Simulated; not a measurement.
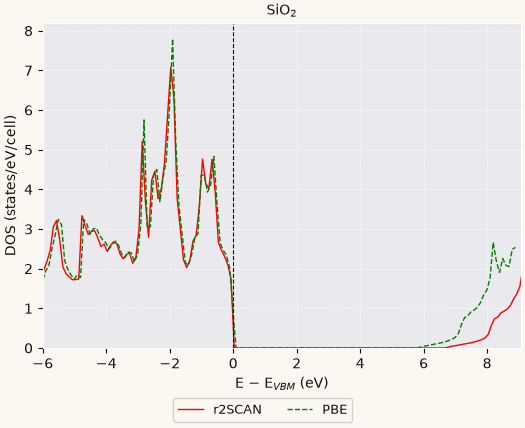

Total densities of states of SiO₂, space group I4_1/amd (No. 141), 6 atoms in the cell, by two methods on the same cell. Each is counted from its own valence-band top.

**What changes from one method to the other?**

r2SCAN gives a gap of 6.68 eV and PBE gives a gap of 5.79 eV.

Settings. r2SCAN: DFT r2SCAN, scalar-relativistic, plane waves, PAW, no spin polarisation, 10×10×10 k mesh, 500 eV cutoff. PBE: DFT PBE, scalar-relativistic, plane waves, PAW, no spin polarisation, 10×10×10 k mesh, 420 eV cutoff.

The structure is an invented one, so it need not be a known or stable phase.

Of two timed runs behind this, the shorter needed 1.8 min of wall time and the longer 2.2 min, on one thread of Intel Xeon Platinum 8259CL (Skylake/Cascade Lake). Shared hosts; development build.
